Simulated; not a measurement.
# CoP (P4/mmm): convergence with k mesh

Aim: find how far k mesh must go before the results for CoP settle, at r2SCAN. This setting moves, with any that are tied to it; all else stays.

All numbers are computed with an electronic-structure code; they aren't measurements. Logs are shortened: lines on timing, memory, paths and dates and some standing lists are left out, and cuts for length are marked.

### Step 1. The crystal as given

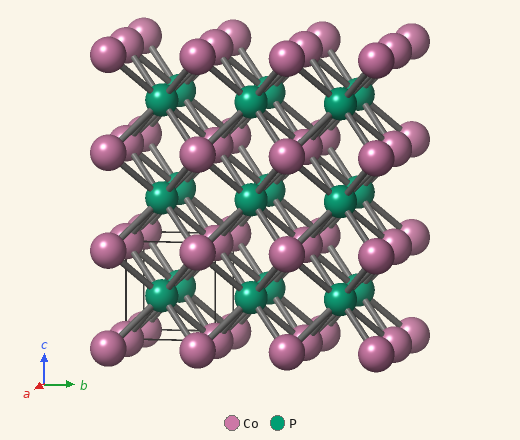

The structure, seen slightly off an axis (cobalt pink, phosphorus teal).

The cell was built by a generator and needn't be a form met in nature.

### Step 2. With k mesh 3 × 3 × 3

The input, input.yaml:

```yaml
crystal:
  lattice:
    - [2.73911, 0.0, 0.0]
    - [0.0, 2.73911, 0.0]
    - [0.0, 0.0, 2.96042]
  atoms:
    - { symbol: Co, position: [0.0, 0.0, 0.0], spin: 2.0 }
    - { symbol: P, position: [0.5, 0.5, 0.5] }
hamiltonian:
  xc: r2scan
  pseudopotentials: { kind: paw }
magnetization:
  spin_polarized: true
kpoints:
  mp_grid: { grid: [3, 3, 3] }
scf:
  occupations: { method: gaussian, width: 0.1 }
output:
  forces: true
  stress: true
  eigenvalues: true
```

Potentials or basis: built-in PAW.

Command:

```sh
> dft run input.yaml --threads 2 --pin off --max-ram 5632MiB --backend cpu --events-out ev --progress --plain --runs-dir out
```

Run time: 2.4 s. Hardware: 2 threads of Arm Neoverse V2, shared host; peak memory 0.31 GiB.

Results:

```
Free energy            : -5890.9139 eV
Pressure               : -5.3 GPa
Band gap on the k mesh : 0.96 eV, indirect (least direct gap 1.05 eV)
Net moment             : 0.00 μB per cell
Absolute moment        : 0.00 μB per cell
```

### Step 3. With k mesh 4 × 4 × 4

input.yaml: that of step 2 with these lines changed.

```diff
@@ -14,3 +14,3 @@
 kpoints:
-  mp_grid: { grid: [3, 3, 3] }
+  mp_grid: { grid: [4, 4, 4] }
 scf:
```

Potentials or basis: built-in PAW.

Command:

```sh
> dft run input.yaml --threads 2 --pin off --max-ram 5632MiB --backend cpu --events-out ev --progress --plain --runs-dir out
```

It took 2.3 s on 2 threads of Arm Neoverse V2, shared host; peak memory 0.32 GiB.

What came out:

* Free energy: -5890.4637 eV
* Pressure: 7.9 GPa
* Band gap on the k mesh: none (metal or under the smearing width)
* Net moment: 1.49 μB per cell
* Absolute moment: 1.63 μB per cell
* Site moments: Co +1.43; P +0.12 μB

### Step 4. With k mesh 5 × 5 × 4

input.yaml: that of step 3 with these lines changed.

```diff
@@ -14,3 +14,3 @@
 kpoints:
-  mp_grid: { grid: [4, 4, 4] }
+  mp_grid: { grid: [5, 5, 4] }
 scf:
```

Command:

```sh
> dft run input.yaml --threads 2 --pin off --max-ram 5632MiB --backend cpu --events-out ev --progress --plain --runs-dir out
```

Run time: 3 s. Hardware: 2 threads of Arm Neoverse V2, shared host; peak memory 0.32 GiB.

Results:

```yaml
Free_energy: -5890.4768 eV
Pressure: -2.2 GPa
Band_gap_on_the_k_mesh: none (metal or under the smearing width)
Net_moment: 0.88 μB per cell
Absolute_moment: 1.04 μB per cell
Site_moments: Co +0.91; P +0.04 μB
```

### Step 5. With k mesh 6 × 6 × 5

input.yaml: that of step 4 with these lines changed.

```diff
@@ -14,3 +14,3 @@
 kpoints:
-  mp_grid: { grid: [5, 5, 4] }
+  mp_grid: { grid: [6, 6, 5] }
 scf:
```

Command:

```sh
> dft run input.yaml --threads 2 --pin off --max-ram 5632MiB --backend cpu --events-out ev --progress --plain --runs-dir out
```

It took 3.8 s on 2 threads of Arm Neoverse V2, shared host; peak memory 0.33 GiB.

Results:

```yaml
Free_energy: -5890.5013 eV
Pressure: -1.2 GPa
Band_gap_on_the_k_mesh: none (metal or under the smearing width)
Net_moment: 0.84 μB per cell
Absolute_moment: 1.02 μB per cell
Site_moments: Co +0.91; P +0.01 μB
```

### Step 6. With k mesh 7 × 7 × 7

input.yaml: that of step 5 with these lines changed.

```diff
@@ -14,3 +14,3 @@
 kpoints:
-  mp_grid: { grid: [6, 6, 5] }
+  mp_grid: { grid: [7, 7, 7] }
 scf:
```

Potentials or basis: built-in PAW.

Command:

```sh
> dft run input.yaml --threads 2 --pin off --max-ram 5632MiB --backend cpu --events-out ev --progress --plain --runs-dir out
```

Run time: 6.5 s. Hardware: 2 threads of Arm Neoverse V2, shared host; peak memory 0.34 GiB.

It converged, with:

| Quantity | Value |
| --- | --- |
| Free energy | -5890.4917 eV |
| Pressure | 0.6 GPa |
| Band gap on the k mesh | none (metal or under the smearing width) |
| Net moment | 1.00 μB per cell |
| Absolute moment | 1.17 μB per cell |
| Site moments | Co +1.02; P +0.05 μB |

### Step 7. With k mesh 9 × 9 × 8

input.yaml: that of step 6 with these lines changed.

```diff
@@ -14,3 +14,3 @@
 kpoints:
-  mp_grid: { grid: [7, 7, 7] }
+  mp_grid: { grid: [9, 9, 8] }
 scf:
```

Command:

```sh
> dft run input.yaml --threads 2 --pin off --max-ram 5632MiB --backend cpu --events-out ev --progress --plain --runs-dir out
```

Wall time 6.7 s (2 threads of Arm Neoverse V2, shared host); peak memory 0.38 GiB.

It converged, with:

```yaml
Free_energy: -5890.4946 eV
Pressure: -0.1 GPa
Band_gap_on_the_k_mesh: none (metal or under the smearing width)
Net_moment: 1.01 μB per cell
Absolute_moment: 1.19 μB per cell
Site_moments: Co +1.05; P +0.04 μB
```

### Step 8. With k mesh 11 × 11 × 10

input.yaml: that of step 7 with these lines changed.

```diff
@@ -14,3 +14,3 @@
 kpoints:
-  mp_grid: { grid: [9, 9, 8] }
+  mp_grid: { grid: [11, 11, 10] }
 scf:
```

Command:

```sh
> dft run input.yaml --threads 2 --pin off --max-ram 5632MiB --backend cpu --events-out ev --progress --plain --runs-dir out
```

Wall time 11 s (2 threads of Arm Neoverse V2, shared host); peak memory 0.42 GiB.

Results (log left out):

| Item | Value |
| --- | --- |
| Free energy | -5890.4963 eV |
| Pressure | 0.5 GPa |
| Band gap on the k mesh | none (metal or under the smearing width) |
| Net moment | 1.04 μB per cell |
| Absolute moment | 1.21 μB per cell |
| Site moments | Co +1.08; P +0.04 μB |

### Step 9. With k mesh 13 × 13 × 12

input.yaml: that of step 8 with these lines changed.

```diff
@@ -14,3 +14,3 @@
 kpoints:
-  mp_grid: { grid: [11, 11, 10] }
+  mp_grid: { grid: [13, 13, 12] }
 scf:
```

Potentials or basis: built-in PAW.

Command:

```sh
> dft run input.yaml --threads 2 --pin off --max-ram 5632MiB --backend cpu --events-out ev --progress --plain --runs-dir out
```

It took 16 s on 2 threads of Arm Neoverse V2, shared host; peak memory 0.46 GiB.

It converged, with:

- Free energy: -5890.4956 eV
- Pressure: 0.2 GPa
- Band gap on the k mesh: none (metal or under the smearing width)
- Net moment: 1.00 μB per cell
- Absolute moment: 1.17 μB per cell
- Site moments: Co +1.04; P +0.03 μB

### Step 10. With k mesh 16 × 16 × 15

input.yaml: that of step 9 with these lines changed.

```diff
@@ -14,3 +14,3 @@
 kpoints:
-  mp_grid: { grid: [13, 13, 12] }
+  mp_grid: { grid: [16, 16, 15] }
 scf:
```

Potentials or basis: built-in PAW.

Command:

```sh
> dft run input.yaml --threads 2 --pin off --max-ram 5632MiB --backend cpu --events-out ev --progress --plain --runs-dir out
```

Log:

```text
Warning: RAYON_NUM_THREADS=2 ignored (pool sized by the plan → 2); use --threads N
Engine: dft, aarch64-unknown-linux-gnu
Pseudopotentials: kind: paw
Pseudopotential: Co, paw, valence charge 17, recommended cutoff 500 eV (meta_gga), Co.paw
Pseudopotential: P, paw, valence charge 5, recommended cutoff 500 eV (meta_gga), P.paw
Functional definition: r2SCAN
  parameter k0 = 0.174
  parameter k1 = 0.065
  parameter a1 = 4.9479
  exchange = r2scan_x(k0 = k0, k1 = k1, a1 = a1)
  correlation = r2scan_c
Crystal: 2 atoms, lattice volume = 22.211 Å³
Basis set: ecut = 500 eV, 551 PW (Γ), exchange–correlation on 80×80×96 points (64 copies of the dense FFT grid, shifted against one another)
Bands: 16, of which v1, the nominal top of the filled ones, is band 11 counted from 1 (10 counted from 0)
Symmetry: 16 space group operations
Space group: P4/mmm (ITA 123), of the structure as read, at distance tolerance 2.8e-5 Å
Magnetic group: BNS 123.339 (UNI 999), of the structure as read, at distance tolerance 2.8e-5 Å
k-points: 360 of 3840
Non-local potential: Co, projectors of the file, l = 0: 3, l = 1: 2, l = 2: 3, l = 3: 1
Non-local potential: P, projectors of the file, l = 0: 2, l = 1: 2, l = 2: 2
PAW form: soft (Blöchl's): semilocal exchange-correlation on the pseudo side does not see the compensation charge
PAW frozen core: Co, regenerated for the run's functional (the file was generated under x = pbe(κ = 0.804, μ = 0.2195149727645171), c = pbe(β = 0.06672455060314922))
PAW frozen core: P, regenerated for the run's functional (the file was generated under x = pbe(κ = 0.804, μ = 0.2195149727645171), c = pbe(β = 0.06672455060314922))
PAW one-centre angular grid: Co, 590 points (default); XC on 160 Gauss nodes
PAW one-centre angular grid: P, 302 points (default); XC on 160 Gauss nodes
Initial density: superposition of atomic densities (chi_scale 0.1, normalization cell)
Starting moments: Σ|m| = 2 μB on 1 of 2 sites
Initial wavefunctions: pseudopotential atomic-orbital guess
Functional: x = r2scan, c = r2scan; τ floored in thin density (d = 2e-4 eV/Å³)
iter 1 solved again at ethr=2.91e-3 eV; its pass at ethr=3.10e-3 eV (dr2=6.41e-1 eV) is discarded
SCF iter   1: F=—  HF=-5889.208412 eV  |F-HF|=—  |Δ(HF+E_count)|=         —  Δρ=4.23e-2 (↑3.59e-2 ↓4.23e-2)  dr2=7.07e-1  dr2_τ=1.51e-2  dr2_m=4.32e-2  M=1.566 μB ∫|m|=1.856 μB  β_m=1.00  ethr=2.91e-3  ⟨swp⟩=2.4  Hψ=81716  notcnv=0
Mixer restart at iter 1: flushing history
preconditioner: auto → none  [metal: Δε(μ)=0.008 eV  Ē_g=10.471 eV  σ=0.100 eV  W_gap=0.05  n_scr=6 (ndim 8)  ℏωp=29.5 eV  f_vac=0.000  D(μ)=0.94/eV (n_scr^D=6)  sad-step TF]
SCF iter   2: F=—  HF=-5889.107305 eV  |F-HF|=—  |Δ(HF+E_count)|=   1.01e-1  Δρ=1.57e-2 (↑1.10e-2 ↓1.57e-2)  dr2=9.28e-2  dr2_τ=3.75e-3  dr2_m=3.35e-3  M=1.476 μB ∫|m|=1.846 μB  β_m=1.00  ethr=2.91e-3  ⟨swp⟩=2.9  Hψ=22192  notcnv=0  defer=119  κ⁻¹=1.0e0(r=1)
SCF iter   3: F=—  HF=-5889.572152 eV  |F-HF|=—  |Δ(HF+E_count)|=         —  Δρ=3.43e-2 (↑1.30e-2 ↓3.43e-2)  dr2=1.34e-1  dr2_τ=1.56e-3  dr2_m=9.90e-2  M=1.331 μB ∫|m|=1.636 μB  β_m=1.00  ethr=4.22e-4  ⟨swp⟩=2.7  Hψ=23234  notcnv=0  defer=505
Mixer restart at iter 3: flushing history
SCF iter   4: F=—  HF=-5889.992586 eV  |F-HF|=—  |Δ(HF+E_count)|=   4.20e-1  Δρ=1.10e-2 (↑7.01e-3 ↓1.10e-2)  dr2=2.50e-2  dr2_τ=6.10e-4  dr2_m=1.09e-2  M=1.296 μB ∫|m|=1.573 μB  β_m=1.00  ethr=4.22e-4  ⟨swp⟩=2.7  Hψ=20616  notcnv=0  defer=511  κ⁻¹=1.0e0(r=1)
SCF iter   5: F=—  HF=-5890.255757 eV  |F-HF|=—  |Δ(HF+E_count)|=   2.63e-1  Δρ=1.19e-2 (↑3.63e-3 ↓1.19e-2)  dr2=4.55e-2  dr2_τ=1.18e-4  dr2_m=4.78e-3  M=1.248 μB ∫|m|=1.497 μB  β_m=1.00  ethr=1.14e-4  ⟨swp⟩=2.6  Hψ=23683  notcnv=0  defer=460  κ⁻¹=1.4e-1(r=2)
SCF iter   6: F=—  HF=-5890.346106 eV  |F-HF|=—  |Δ(HF+E_count)|=   9.03e-2  Δρ=8.66e-3 (↑2.93e-3 ↓8.66e-3)  dr2=2.66e-2  dr2_τ=7.10e-5  dr2_m=2.37e-3  M=1.234 μB ∫|m|=1.473 μB  β_m=1.00  ethr=1.14e-4  ⟨swp⟩=2.2  Hψ=17091  notcnv=0  defer=462  κ⁻¹=4.1e-3(r=3)
SCF iter   7: F=—  HF=-5890.468356 eV  |F-HF|=—  |Δ(HF+E_count)|=   1.22e-1  Δρ=5.32e-3 (↑1.52e-3 ↓5.32e-3)  dr2=8.22e-3  dr2_τ=2.67e-5  dr2_m=1.06e-3  M=1.197 μB ∫|m|=1.409 μB  β_m=1.00  ethr=1.14e-4  ⟨swp⟩=2.2  Hψ=20413  notcnv=0  defer=462  κ⁻¹=1.7e-4(r=4)
SCF iter   8: F=—  HF=-5890.490156 eV  |F-HF|=—  |Δ(HF+E_count)|=   2.18e-2  Δρ=2.50e-3 (↑1.27e-3 ↓2.50e-3)  dr2=5.59e-4  dr2_τ=1.12e-5  dr2_m=5.01e-4  M=1.163 μB ∫|m|=1.357 μB  β_m=1.00  ethr=3.73e-5  ⟨swp⟩=2.2  Hψ=21675  notcnv=0  defer=461  κ⁻¹=6.1e-5(r=5)
SCF iter   9: F=—  HF=-5890.493059 eV  |F-HF|=—  |Δ(HF+E_count)|=   2.90e-3  Δρ=1.53e-3 (↑1.03e-3 ↓1.53e-3)  dr2=1.60e-4  dr2_τ=4.29e-6  dr2_m=1.43e-4  M=1.142 μB ∫|m|=1.329 μB  β_m=1.00  ethr=2.54e-6  ⟨swp⟩=2.0  Hψ=19710  notcnv=0  defer=464  κ⁻¹=5.4e-5(r=6)
SCF iter  10: F=—  HF=-5890.493968 eV  |F-HF|=—  |Δ(HF+E_count)|=   9.09e-4  Δρ=1.22e-3 (↑9.35e-4 ↓1.22e-3)  dr2=1.32e-4  dr2_τ=3.44e-6  dr2_m=6.74e-5  M=1.126 μB ∫|m|=1.310 μB  β_m=1.00  ethr=7.28e-7  ⟨swp⟩=2.0  Hψ=19405  notcnv=0  defer=464  κ⁻¹=1.6e-5(r=7)
SCF iter  11: F=—  HF=-5890.495847 eV  |F-HF|=—  |Δ(HF+E_count)|=   1.88e-3  Δρ=1.27e-3 (↑9.06e-4 ↓1.27e-3)  dr2=5.90e-5  dr2_τ=2.46e-6  dr2_m=2.01e-4  M=1.055 μB ∫|m|=1.227 μB  β_m=1.00  ethr=5.99e-7  ⟨swp⟩=3.1  Hψ=23071  notcnv=0  defer=467  κ⁻¹=3.5e-6(r=8)
SCF iter  12: F=—  HF=-5890.496198 eV  |F-HF|=—  |Δ(HF+E_count)|=   3.50e-4  Δρ=4.82e-4 (↑2.10e-4 ↓4.82e-4)  dr2=2.06e-5  dr2_τ=5.74e-7  dr2_m=1.85e-5  M=1.010 μB ∫|m|=1.176 μB  β_m=1.00  ethr=2.68e-7  ⟨swp⟩=2.8  Hψ=22490  notcnv=0  defer=468  κ⁻¹=1.7e-5(r=8)
SCF iter  13: F=—  HF=-5890.496317 eV  |F-HF|=—  |Δ(HF+E_count)|=   1.19e-4  Δρ=3.25e-4 (↑3.25e-4 ↓2.08e-4)  dr2=1.60e-5  dr2_τ=2.03e-7  dr2_m=7.83e-6  M=1.031 μB ∫|m|=1.201 μB  β_m=1.00  ethr=9.37e-8  ⟨swp⟩=2.5  Hψ=21924  notcnv=0  defer=467  κ⁻¹=3.5e-5(r=8)
SCF iter  14: F=—  HF=-5890.496378 eV  |F-HF|=—  |Δ(HF+E_count)|=   6.12e-5  Δρ=1.03e-4 (↑1.03e-4 ↓9.09e-5)  dr2=3.47e-6  dr2_τ=6.51e-8  dr2_m=9.90e-8  M=1.020 μB ∫|m|=1.188 μB  β_m=1.00  ethr=7.29e-8  ⟨swp⟩=2.1  Hψ=20209  notcnv=0  defer=468  κ⁻¹=2.8e-5(r=8)
SCF iter  15: F=—  HF=-5890.496374 eV  |F-HF|=—  |Δ(HF+E_count)|=   3.54e-6  Δρ=2.08e-4 (↑1.05e-4 ↓2.08e-4)  dr2=1.90e-6  dr2_τ=5.83e-8  dr2_m=4.45e-6  M=1.024 μB ∫|m|=1.193 μB  β_m=1.00  ethr=1.58e-8  ⟨swp⟩=2.0  Hψ=19593  notcnv=0  defer=468  κ⁻¹=2.7e-5(r=8)
SCF iter  16: F=—  HF=-5890.496383 eV  |F-HF|=—  |Δ(HF+E_count)|=   8.98e-6  Δρ=5.86e-5 (↑2.46e-5 ↓5.86e-5)  dr2=2.76e-7  dr2_τ=3.09e-9  dr2_m=3.17e-7  M=1.019 μB ∫|m|=1.187 μB  β_m=1.00  ethr=8.64e-9  ⟨swp⟩=2.3  Hψ=19930  notcnv=0  defer=468  κ⁻¹=6.4e-5(r=8)
SCF iter  17: F=—  HF=-5890.496384 eV  |F-HF|=—  |Δ(HF+E_count)|=   6.77e-7  Δρ=3.70e-5 (↑3.70e-5 ↓2.88e-5)  dr2=1.59e-8  dr2_τ=1.65e-9  dr2_m=2.07e-7  M=1.018 μB ∫|m|=1.186 μB  β_m=1.00  ethr=1.25e-9  ⟨swp⟩=2.3  Hψ=19191  notcnv=0  defer=468  κ⁻¹=8.5e-6(r=8)
SCF iter  18: F=—  HF=-5890.496384 eV  |F-HF|=—  |Δ(HF+E_count)|=   8.65e-8  Δρ=1.36e-5 (↑1.36e-5 ↓1.21e-5)  dr2=3.14e-9  dr2_τ=2.91e-10  dr2_m=2.92e-8  M=1.018 μB ∫|m|=1.186 μB  β_m=1.00  ethr=7.24e-11  ⟨swp⟩=2.1  Hψ=19604  notcnv=0  defer=468  κ⁻¹=1.0e-6(r=8)
SCF iter  19: F=-5890.496384 eV  HF=-5890.496384 eV  |F-HF|=8.93e-10  |Δ(HF+E_count)|=   3.25e-8  Δρ=6.70e-6 (↑1.92e-6 ↓6.70e-6)  dr2=6.36e-9  dr2_τ=6.54e-11  dr2_m=2.60e-9  M=1.018 μB ∫|m|=1.185 μB  ethr=1.43e-11  ⟨swp⟩=5.0  Hψ=45892  notcnv=0
SCF 1 converged in 19 iterations: F = -5890.496384 eV  dr2 = 6.36e-9
this state was not tested for a lower state beside it, because the mixer in use, unlike msr1, does not test its closes by its own steps (another_mixer; see scf.mixing.algorithm and scf.lower_state_search)
SCF converged after 19 iterations
Magnetization: 1.0177 μB (11.5088 up, 10.4912 down)
Absolute magnetization: 1.1860 μB (∫|ρ↑−ρ↓|, with the PAW one-centre terms)
Spin contamination: 0.0367 ħ² per cell (⟨S²⟩ above its minimum at these occupations)
Per-site moments (μB) at R_I (Å): [(1.0515582663278051, 1.005551431920826), (0.04207229579643396, 1.005551431920826)]
Free energy (F): -5890.496384 eV
Harris-Foulkes:  -5890.496384 eV  (|F-HF|=8.93e-10)
Internal energy: -5890.489221 eV  (E = F + TS)
E sigma→0 (E₀):  -5890.492803 eV
Entropy (-TS):   -0.007163 eV (-3.581 meV/atom)
Fermi energy:    17.332389 eV
--- Per-component energies (eV) ---
  E_band       = -249.468643
  E_kinetic    = 528.805079
  E_local      = -3457.085577  (includes V_loc(G=0)·N_el)
  E_nonlocal   = 494.729279
  E_hartree    = 1492.510872
  E_xc         = -217.224837
  E_vxc        = -297.439333  (∫ρ·V_xc dr)
  E_paw        = -2103.006471  (= ΣΔE_a)
  E_vpaw       = -521.500125  (= ΣTr[D̂ρ^β])
  E_aug_tail   = 0.000039  (compensation charges beyond the density's cutoff)
  E_vtau       = 17.994632  (kinetic-family band-sum trace: ∫τ·v_τ [+ j·A + Jᵃ·Aᵃ] dr)
  E_ewald      = -2628.831557
  E_core_change = -0.386048  (= ΣΔE_core)
  E_smearing   = -0.007163  (= −TS)
  E_closure    = 0.000000  (closes the sum)
  Σ components = -5890.496384   (vs F -5890.496384, Δ=0.00e0)
--- Forces (eV/Å), atoms counted from 1 ---
  atom   1  Co     0.00000000     0.00000000     0.00000000
  atom   2  P      0.00000000    -0.00000000     0.00000000
  max |Σ_I F_I| component: 9.86e-32 eV/Å
--- Stress (GPa, compression-positive) ---
       -1.082475       0.000000       0.000000
        0.000000      -1.082475       0.000000
        0.000000       0.000000       2.576810
  P = ⅓ Tr σ = 0.1373 GPa (1.373 kbar)
--- Band table (eV; the first three rows and the last of 720) ---
  k-point 0 ↑: bands = ["-82.3886", "-44.2987", "-44.2987", "-44.0758", "0.5760", "12.5927", "12.8043", "15.1265", "15.1265", "15.3946", "16.2237", "18.5523", "18.5523", "23.5743", "24.3926", "26.4887"]
  k-point 1 ↑: bands = ["-82.3885", "-44.2986", "-44.2986", "-44.0770", "0.6468", "12.6125", "12.6532", "15.0460", "15.0460", "15.3986", "15.9722", "18.6978", "18.6978", "24.0992", "24.3677", "26.5455"]
  k-point 2 ↑: bands = ["-82.3883", "-44.2983", "-44.2983", "-44.0805", "0.8570", "12.1364", "12.6692", "14.8433", "14.8433", "15.4098", "15.5292", "19.0938", "19.0938", "24.2958", "25.3340", "26.7950"]
  k-point 359 ↓: bands = ["-80.7223", "-42.6487", "-42.6487", "-42.6180", "9.9539", "10.2740", "10.2740", "10.9562", "17.1416", "17.9506", "18.3643", "18.3643", "18.4570", "20.0022", "20.0022", "20.2177"]
```

Run time: 28 s. Hardware: 2 threads of Arm Neoverse V2, shared host; peak memory 0.56 GiB.

Results:

```
Free energy            : -5890.4964 eV
Pressure               : 0.1 GPa
Band gap on the k mesh : none (metal or under the smearing width)
Net moment             : 1.02 μB per cell
Absolute moment        : 1.19 μB per cell
Site moments           : Co +1.05; P +0.04 μB
```

### Step 11. The series at a glance

| k mesh | energy less the tightest run, at zero smearing (meV/atom) | pressure (GPa) | absolute moment (μB) | gap on the mesh (eV) | SCF cycles | CPU time (s) | peak memory (GiB) |
| --- | --- | --- | --- | --- | --- | --- | --- |
| 3 × 3 × 3 | -210.57 | -5.32 | 0.00 | 0.957 | 27 | 4.3 | 0.31 |
| 4 × 4 × 4 | 15.30 | 7.88 | 1.63 | 0.000 | 15 | 4.2 | 0.32 |
| 5 × 5 × 4 | 8.71 | -2.19 | 1.04 | 0.000 | 24 | 5.6 | 0.32 |
| 6 × 6 × 5 | -3.02 | -1.19 | 1.02 | 0.000 | 20 | 7 | 0.33 |
| 7 × 7 × 7 | 2.35 | 0.65 | 1.17 | 0.000 | 30 | 12 | 0.34 |
| 9 × 9 × 8 | 0.78 | -0.06 | 1.19 | 0.000 | 19 | 13 | 0.38 |
| 11 × 11 × 10 | 0.19 | 0.48 | 1.21 | 0.000 | 18 | 21 | 0.42 |
| 13 × 13 × 12 | 0.47 | 0.20 | 1.17 | 0.000 | 19 | 31 | 0.46 |
| 16 × 16 × 15 | 0.00 | 0.14 | 1.19 | 0.000 | 19 | 55 | 0.56 |

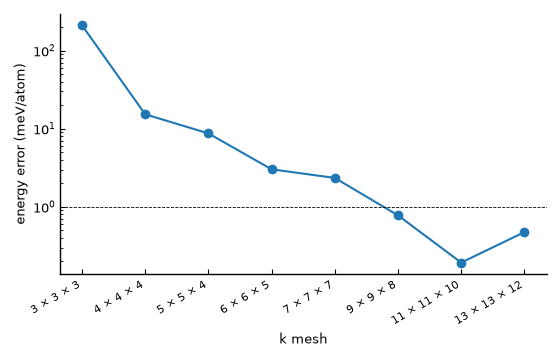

Size of the energy error against the tightest run, which is left out; errors under 0.01 meV/atom are drawn at 0.01, and the dashed line marks 1 meV/atom.

Against the tightest run, the energy stays within 1 meV/atom from 9 × 9 × 8 on; the pressure stays within 0.1 GPa from 13 × 13 × 12 on; the absolute moment stays within 0.02 μB from 13 × 13 × 12 on; the gap on the mesh stays within 0.01 eV from 4 × 4 × 4 on. Meshes of other sizes hit other points, so gaps and Fermi surfaces needn't settle smoothly. The tightest run that finished is the yardstick and may itself not be fully converged.

Caveats: the magnetic or orbital state may not be the lowest.
